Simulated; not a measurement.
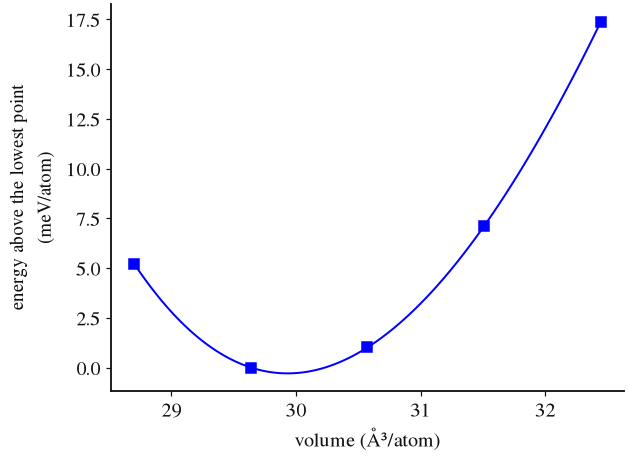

The plot gives the computed energy above the lowest point against volume.

Method: equation of state of a cubic crystal from periodic Kohn-Sham density functional theory without spin, third-order Birch-Murnaghan fit to the free energies; pressure of the converged LAPW basis (development build). Level: r2SCAN, no spin-orbit coupling.

For which of these solids was it computed?
A. Tl, Fm-3m (No. 225)
B. Bi, Fd-3m (No. 227)
C. PbO₂, Fm-3m (No. 225)

A, Tl: energy above the lowest point from 0.0 meV/atom to 17.4 meV/atom, V0 29.93 Å³/atom, B0 31.9 GPa. The others give: PbO₂, energy above the lowest point from 0.0 meV/atom to 47.1 meV/atom, V0 12.54 Å³/atom, B0 163 GPa; Bi, energy above the lowest point from 0.0 meV/atom to 17.6 meV/atom, V0 47.42 Å³/atom, B0 31.7 GPa.

For Bi, limits of the calculation: cubic model structure, not the ambient form; no spin-orbit coupling with 6p elements.

For PbO₂, limits of the calculation: cubic model structure, not the ambient form; no spin-orbit coupling with 6p elements.

For Tl, limits of the calculation: cubic model structure, not the ambient form; no spin-orbit coupling with 6p elements.
